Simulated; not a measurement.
Si$_{64}$Mg: several calculations on one system

### Relaxation

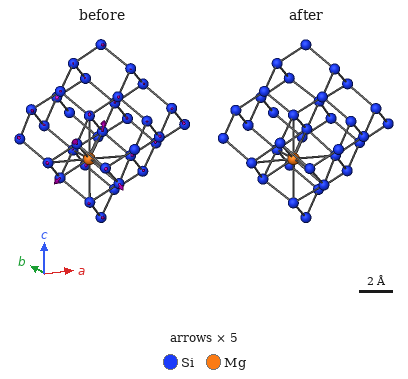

The structure of a defect cell of composition Si64Mg (cell charge +1) before (left) and after (right) a relaxation, at one scale. The purple arrows give the displacements, 5 times their true length.

A ball-and-stick model of the atoms within 5.8 Å of the atom that moves most (axes of the cell of the calculation (origin shifted)), seen slightly off an axis.

The calculation used an electronic-structure code, DFT, PBEsol, PAW, plane waves. Settings: plane-wave cutoff 420 eV; k-point mesh 1 × 1 × 1; mesh shifted by (0.25, 0.25, 0.25); collinear spin; atoms relaxed in a fixed cell; force threshold 0.03 eV/Å; at most 80 steps.

Describe what moved and what it gained.

The energy falls by 1.099 eV per cell of the calculation in 4 geometry steps. Largest force component: 1.6 eV/Å at the start, 0.029 eV/Å at the end. The largest move is that of a Si atom, 0.18 Å along [1 2 2]. Largest moves by element: Si 0.18 Å, Mg 0.01 Å. The cell doesn't change. Near-neighbour distances that change, for instance: Mg–Si 2.330 → 2.501 Å, Mg–Si 2.365 → 2.504 Å, Si–Si 2.310 → 2.438 Å, Si–Si 2.342 → 2.440 Å. Bond angles that change, for instance: Si–Si–Si 108.0° → 114.3°, Si–Si–Si 108.9° → 114.3°, Si–Si–Mg 71.6° → 67.9°. The run took 7.4 s on 1 × NVIDIA GB300 Max-Q with 8 threads of Arm Neoverse-V2, peak memory 2 GiB.

Limits of the set-up: the cell is charged, on a uniform background, and energies carry no finite-size correction.

### Relaxation

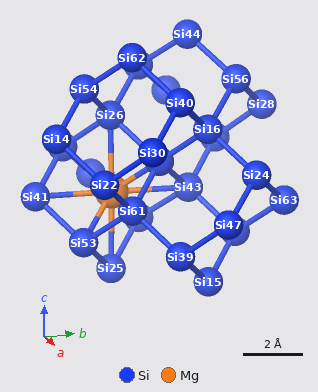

A defect cell of composition Si64Mg (cell charge +2), before the relaxation. A ball-and-stick model of the atoms within 5.0 Å of the atom that moves most (axes of the cell of the calculation (origin shifted)), seen slightly off an axis.

Computed with DFT, PBEsol, PAW, plane waves.

Set-up: plane-wave cutoff 420 eV; k-point mesh 1 × 1 × 1; mesh shifted by (0.25, 0.25, 0.25); no spin polarisation; atoms relaxed in a fixed cell; force threshold 0.03 eV/Å; at most 80 steps.

```xyz
65
Lattice="10.8656 0.0000 0.0000 0.0000 10.8656 0.0000 0.0000 0.0000 10.8656" Properties=species:S:1:pos:R:3 pbc="T T T"
Si    0.0308    0.0200   10.8471
Si    0.0227    0.0283    5.4182
Si   10.8516    5.4314   10.8376
Si    0.0066    5.3961    5.3975
Si    5.4530   10.8630   10.8599
Si    5.4409   10.8578    5.4331
Si    5.3828    5.4494   10.8640
Si    5.4586    5.4146    5.4115
Si    1.3522    1.3392    1.3719
Si    1.3370    1.3700    6.7782
Si    1.3655    6.7574    1.3715
Si    1.3189    6.7951    6.8314
Si    6.8018    1.3418    1.3509
Si    6.7990    1.3686    6.8077
Si    6.7843    6.8008    1.3606
Si    6.8101    6.7775    6.7944
Si    2.6859    2.7216   10.8632
Si    2.7085    2.7127    5.4348
Si    2.7277    8.1602   10.8258
Si    2.7067    8.1554    5.4102
Si    8.1492    2.7081    0.0095
Si    8.1368    2.7155    5.4110
Si    8.1322    8.1536   10.8540
Si    8.1844    8.1379    5.4104
Si    4.0923    4.0626    1.3569
Si    4.0596    4.0460    6.8003
Si    4.0955    9.5048    1.3600
Si    4.0498    9.4663    6.8209
Si    9.5012    4.0742    1.3791
Si    9.4900    4.0654    6.8137
Si    9.5182    9.5050    1.3494
Si    9.4673    9.5270    6.7957
Si    2.7553   10.8238    2.7403
Si    2.7149    0.0178    8.1204
Si    2.6827    5.4373    2.7246
Si    2.6849    5.4245    8.1557
Si    8.1448   10.8575    2.6973
Si    8.1495   10.8529    8.1445
Si    8.1266    5.4344    2.6787
Si    8.1438    5.4174    8.1661
Si    4.0622    1.3694    4.0841
Si    4.0736    1.3734    9.4948
Si    4.0779    6.8292    4.0562
Si    4.0917    6.7928    9.5066
Si    9.4948    1.3749    4.0852
Si    9.4850    1.3608    9.4910
Si    9.5202    6.7678    4.0597
Si    9.5212    6.8149    9.4849
Si    0.0336    2.6825    2.7433
Si    0.0015    2.7588    8.1752
Si    0.0056    8.1388    2.7205
Si    0.0005    8.1177    8.1495
Si    5.4786    2.6979    2.7110
Si    5.4273    2.7385    8.1625
Si    5.3990    8.1407    2.7220
Si    5.4327    8.1649    8.1589
Si    1.3607    4.0950    4.0621
Si    1.3241    4.0744    9.5370
Si    1.3596    9.5126    4.0813
Si    1.3429    9.5032    9.5330
Si    6.7874    4.0923    4.0624
Si    6.7949    4.0764    9.5269
Si    6.7827    9.5104    4.0839
Si    6.8194    9.5096    9.5356
Mg    4.0723    4.0916    4.0853
```

Where does the relaxation end?

The energy falls by 1.163 eV per cell of the calculation in 4 geometry steps. Largest force component: 1.7 eV/Å at the start, 0.0061 eV/Å at the end. The atom that moves furthest is Si8 (0.19 Å along [1 2 2]). By element the largest moves are Si 0.19 Å, Mg 0.01 Å. The lattice vectors keep their values. Near-neighbour distances that change, for instance: Si8–Mg65 2.330 → 2.512 Å, Si18–Mg65 2.363 → 2.500 Å, Si8–Si61 2.310 → 2.435 Å, Si35–Si57 2.310 → 2.428 Å. Bond angles that change, for instance: Si8–Si43–Si35 108.0° → 114.7°, Si8–Si26–Si18 108.9° → 114.7°, Si61–Si8–Mg65 71.6° → 67.6°.

History of the run:

| step | E − E(0), meV/atom | largest force component, eV/Å |
| --- | --- | --- |
| 0 | 0.00 | 1.7431 |
| 1 | -16.70 | 0.4853 |
| 2 | -17.86 | 0.0442 |
| 3 | -17.87 | 0.0314 |
| 4 | -17.89 | 0.0061 |

The end point in the same view:

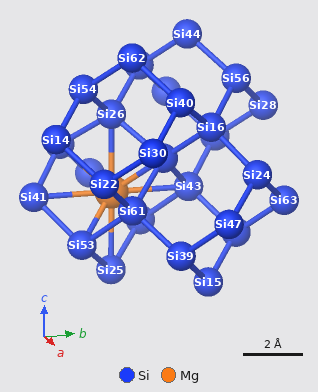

Limits of the set-up: the cell is charged, on a uniform background, and energies carry no finite-size correction.

### Defect

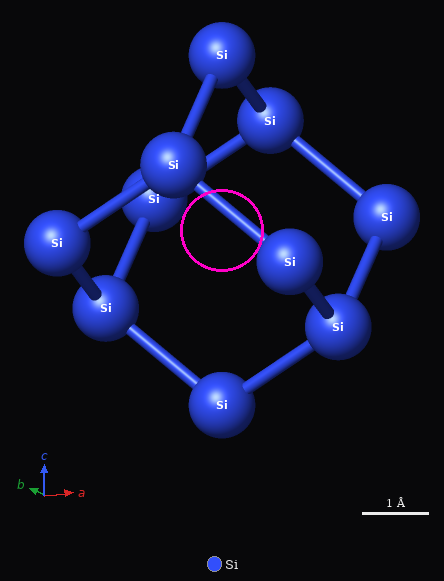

Perfect Si. The picture is a ball-and-stick view of the atoms within 3.8 Å of one point, seen slightly off an axis.

All numbers below come from an electronic-structure code, DFT, PBEsol, PAW, plane waves. Set-up: plane-wave cutoff 420 eV; k-point mesh 1 × 1 × 1; mesh shifted by (0.25, 0.25, 0.25); collinear spin. Fermi-Dirac smearing of 0.01 eV. A uniform background neutralises the charged cell. The axes drawn are those of the host's conventional cell.

An extra magnesium atom is put between the host's atoms (an interstitial) at the ringed place, in charge state −1. The supercell has 64 sites, and the atoms are relaxed at the host's cell.

> Predict the relaxed surroundings of the defect.

The Mg atom starts at a place that has, in the undisturbed host, about 10 Si at 2.35 to 2.72 Å around it and ends with 10 Si at 2.50 to 2.77 Å. Of the host's atoms, a silicon atom moves furthest from its site, by 0.16 Å. The cell's net moment is 0.97 μB.

The relaxed defect, seen from the same direction:

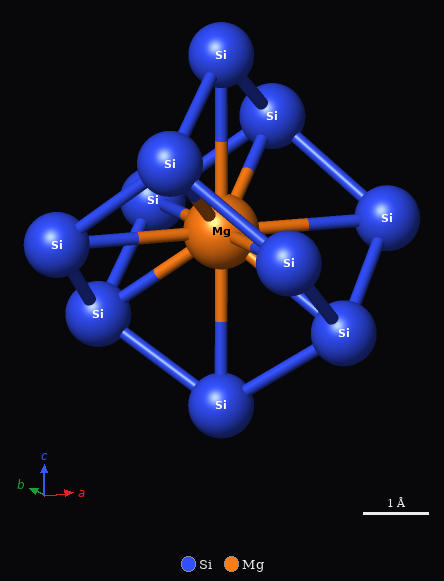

Limits of the set-up: the cell is charged, on a uniform background, and energies carry no finite-size correction.
